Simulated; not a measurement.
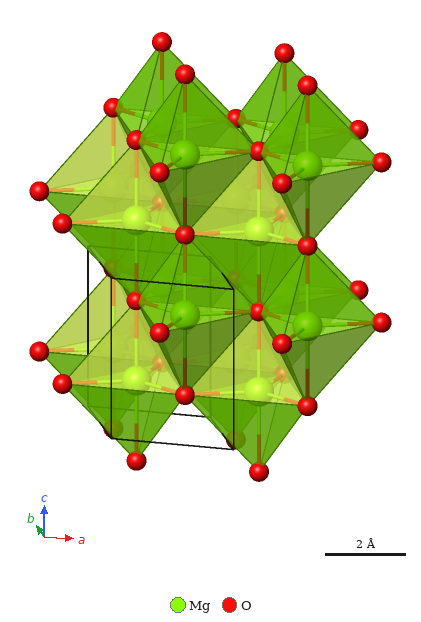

*The structure (polyhedral view of the cell of the calculation, repeated 2 × 2 × 2, seen slightly off an axis; polyhedra are completed across the faces of the cell).*

# MgO: band-structure calculation

The run: band-structure calculation of MgO (4 atoms in the cell). Method and program: DFT, PBE, plane waves, PAW, no spin polarisation.

The structure was built on a prototype by a generator. The geometry comes from this level: r2SCAN (a point of a series of strains). It belongs to a series of runs on one base structure; here: biaxial_xy strain -5.6%.

The program's output:
```
scf.n_extra_bands = 5 over 16 filled bands (N_el = 32.0): the run solves 21 bands
Engine: dft, aarch64-unknown-linux-gnu
Pseudopotentials: kind: paw
Pseudopotential: Mg, paw, valence charge 10, recommended cutoff 420 eV (normal), Mg.paw
Pseudopotential: O, paw, valence charge 6, recommended cutoff 420 eV (normal), O.paw
Functional definition: PBE
  parameter kappa = 0.804
  parameter beta = 0.06672455060314922
  exchange = pbe_x(kappa = kappa, mu = beta*pi^2/3)
  correlation = pbe_c(beta = beta)
Crystal: 4 atoms, lattice volume = 39.199 Å³
Basis set: ecut = 420 eV, 745 PW (Γ), exchange–correlation on 48×48×60 points (8 copies of the dense FFT grid, shifted against one another)
Bands: 21, of which v1, the nominal top of the filled ones, is band 16 counted from 1 (15 counted from 0)
Symmetry: 24 space group operations
Space group: P63/mmc (ITA 194), of the structure as read, at distance tolerance 3.4e-5 Å
k-points: 76 of 864
Non-local potential: Mg, projectors of the file, l = 0: 3, l = 1: 2, l = 2: 1
Non-local potential: O, projectors of the file, l = 0: 2, l = 1: 2, l = 2: 1
PAW form: soft (Blöchl's): semilocal exchange-correlation on the pseudo side does not see the compensation charge
PAW one-centre angular grid: Mg, 110 points (default); XC on 64 Gauss nodes
PAW one-centre angular grid: O, 110 points (default); XC on 64 Gauss nodes
Initial density: superposition of atomic densities (neutral atoms: chi_scale 0, normalization atom), corrected by the library's trained network
Initial wavefunctions: pseudopotential atomic-orbital guess
Functional: x = pbe(κ = 0.804, μ = 0.2195149727645171), c = pbe(β = 0.06672455060314922)
SCF iter   1: F=—  HF=-4987.638618 eV  |F-HF|=—  |Δ(HF+E_count)|=         —  Δρ=1.41e-3  dr2=2.70e-4  ethr=1.77e-3  ⟨swp⟩=6.1  Hψ=7769  notcnv=0
preconditioner: auto → none  [insulator: Δε(μ)=4.027 eV  Ē_g=16.860 eV  σ=0.020 eV  W_gap=1.00  n_scr=8 (ndim 8)  ℏωp=23.7 eV  f_vac=0.027  D(μ)=0.00/eV (n_scr^D=0)  ε∞_Penn≈3.0]
SCF iter   2: F=—  HF=-4987.638335 eV  |F-HF|=—  |Δ(HF+E_count)|=   2.83e-4  Δρ=6.84e-4  dr2=5.39e-5  ethr=8.45e-7  ⟨swp⟩=2.2  Hψ=3640  notcnv=0  defer=44
SCF iter   3: F=—  HF=-4987.638664 eV  |F-HF|=—  |Δ(HF+E_count)|=   3.29e-4  Δρ=1.88e-4  dr2=8.80e-6  ethr=1.68e-7  ⟨swp⟩=2.9  Hψ=2817  notcnv=0  defer=44
SCF iter   4: F=—  HF=-4987.638665 eV  |F-HF|=—  |Δ(HF+E_count)|=   8.50e-7  Δρ=7.14e-5  dr2=1.34e-6  ethr=2.75e-8  ⟨swp⟩=2.0  Hψ=2128  notcnv=0  defer=44
iter 5 did not close the SCF: its close was put off for the readings that it lacked (scf_convergence_deferred on its scf_iter line)
SCF iter   5: F=-4987.638665 eV  HF=-4987.638665 eV  |F-HF|=7.96e-8  |Δ(HF+E_count)|=   2.28e-7  Δρ=1.70e-5  dr2=3.63e-8  ethr=4.17e-9  ⟨swp⟩=2.0  Hψ=2013  notcnv=0  defer=44
SCF iter   6: F=-4987.638665 eV  HF=-4987.638665 eV  |F-HF|=1.40e-9  |Δ(HF+E_count)|=   9.45e-8  Δρ=3.14e-6  dr2=1.40e-9  ethr=1.13e-10  ⟨swp⟩=5.0  Hψ=6245  notcnv=0
SCF 1 converged in 6 iterations: F = -4987.638665 eV  dr2 = 1.40e-9
  greatest PAW one-centre occupation: 1.000 electrons in one spin orbital (limit 2), on the Mg atom at site 1 (counted from 0), in its partial waves of l = 0
```

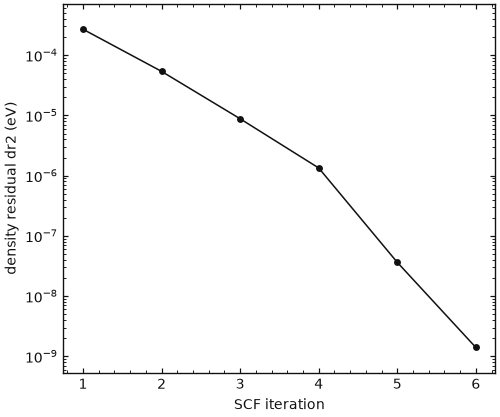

*Convergence of the self-consistent field: density residual dr2 against the SCF iteration.*

The residual falls at every step.

```
NSCF: frozen V_eff on 6 k-points
SCF converged after 6 iterations
Free energy (F): -4987.638665 eV
Harris-Foulkes:  -4987.638665 eV  (|F-HF|=1.40e-9)
Internal energy: -4987.638665 eV  (E = F + TS)
E sigma→0 (E₀):  -4987.638665 eV
Fermi energy:    9.624659 eV
--- Per-component energies (eV) ---
  E_band       = -601.365058
  E_kinetic    = 517.088759
  E_local      = -3495.559924  (includes V_loc(G=0)·N_el)
  E_nonlocal   = 286.538811
  E_hartree    = 1242.255399
  E_xc         = -211.934222
  E_vxc        = -271.643738  (∫ρ·V_xc dr)
  E_paw        = -899.271517  (= ΣΔE_a)
  E_vpaw       = -122.306988  (= ΣTr[D̂ρ^β])
  E_aug_tail   = 0.005071  (compensation charges beyond the density's cutoff)
  E_ewald      = -2426.761042
  E_smearing   = -0.000000  (= −TS)
  E_closure    = -0.000000  (closes the sum)
  Σ components = -4987.638665   (vs F -4987.638665, Δ=0.00e0)
--- Forces (eV/Å), atoms counted from 1 ---
  atom   1  Mg    -0.00000000    -0.00000000     0.00000000
  atom   2  Mg     0.00000000     0.00000000    -0.00000000
  atom   3  O     -0.00000000    -0.00000000    -0.00000000
  atom   4  O      0.00000000     0.00000000     0.00000000
  max |Σ_I F_I| component: 1.82e-17 eV/Å
--- Stress (GPa, compression-positive) ---
       30.988377      -0.000000       0.000000
       -0.000000      30.988377      -0.000000
        0.000000      -0.000000      15.378796
  P = ⅓ Tr σ = 25.7852 GPa (257.852 kbar)
--- Band table (eV; the first three rows and the last of 76) ---
  k-point 0: bands = ["-64.3367", "-64.3183", "-31.1583", "-31.0966", "-31.0966", "-31.0628", "-31.0628", "-31.0475", "-9.9119", "-8.3232", "3.3698", "5.6987", "5.6987", "6.5267", "6.5267", "7.6061", "11.6390", "17.8652", "20.2357", "21.4132", "21.4132"]
  k-point 1: bands = ["-64.3355", "-64.3195", "-31.1515", "-31.0943", "-31.0943", "-31.0650", "-31.0650", "-31.0557", "-9.8079", "-8.4312", "3.5441", "5.7493", "5.7493", "6.4655", "6.4655", "7.0749", "12.1752", "17.2683", "20.8363", "21.3006", "21.3006"]
  k-point 2: bands = ["-64.3321", "-64.3229", "-31.1327", "-31.0881", "-31.0881", "-31.0774", "-31.0712", "-31.0712", "-9.5217", "-8.7259", "4.0670", "5.8901", "5.8901", "5.9968", "6.3033", "6.3033", "13.3266", "16.0475", "21.3177", "21.3177", "22.1617"]
  k-point 75: bands = ["-64.3254", "-64.3254", "-31.1584", "-31.1584", "-31.0986", "-31.0986", "-31.0549", "-31.0549", "-8.6050", "-8.6050", "3.6664", "3.6664", "4.6861", "4.6861", "7.0018", "7.0018", "16.1059", "16.1059", "19.2832", "19.2832", "22.1382"]
```

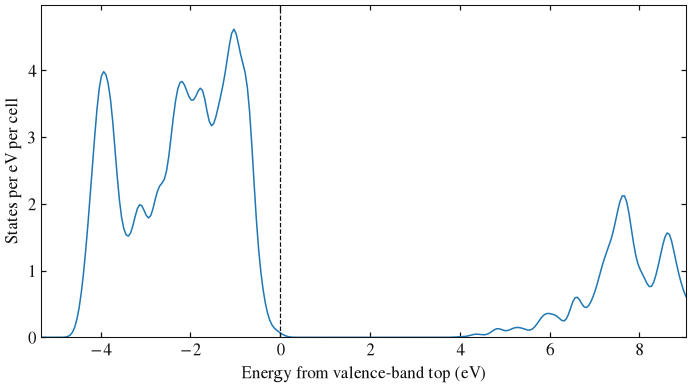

*Density of states (the curve is built from the levels of the k mesh with Gaussians 0.3 eV wide, which also blur the band edges), with energies from the valence-band top.*

There is a gap of 4.03 eV on the k-point mesh. Small ripples come from the finite k-point mesh.

The run was set up as follows.

Input:
```yaml
crystal:
  lattice:
    - [3.2885662751, 0.0, 0.0]
    - [-1.6442831376, 2.8479819362, 0.0]
    - [0.0, 0.0, 4.185320444]
  atoms:
    - { symbol: Mg, position: [0.3333333333, 0.6666666667, 0.25] }
    - { symbol: Mg, position: [0.6666666667, 0.3333333333, 0.75] }
    - { symbol: O, position: [0.6666666667, 0.3333333333, 0.25] }
    - { symbol: O, position: [0.3333333333, 0.6666666667, 0.75] }
kpoints:
  mp_grid: { grid: [12, 12, 6] }
  band_path:
    path:
      - [0.0, 0.0, 0.0]
      - [0.5, 0.0, 0.0]
      - [0.3333333333, 0.3333333333, 0.0]
      - [0.0, 0.0, 0.5]
      - [0.5, 0.0, 0.5]
      - [0.3333333333, 0.3333333333, 0.5]
    npoints: 1
hamiltonian:
  xc: pbe
scf:
  occupations: { method: fermi_dirac, width: 0.02 }
  n_extra_bands: 5
output:
  forces: true
  stress: true
  eigenvalues: true
```

Launch command:
```bash
dft run input.yaml --threads 4 --pin off --max-ram 3686MiB --backend cpu --events-out ev --progress --plain --runs-dir out
```

Results in brief:

```tsv
quantity	value
outcome	converged
space group (tolerance 0.01 Å)	P6₃/mmc (194)
electrons treated	32
free energy	−4987.6387 eV
Fermi energy	9.625 eV
gap on the k-point mesh	4.03 eV
pressure	25.79 GPa
largest force (length of the vector)	under 0.001 eV/Å
hardware	4 threads of Arm Neoverse N1, 16 GiB of memory available, shared host
wall time	1.7 s (CPU time 5.8 s)
peak memory	0.34 GiB
```
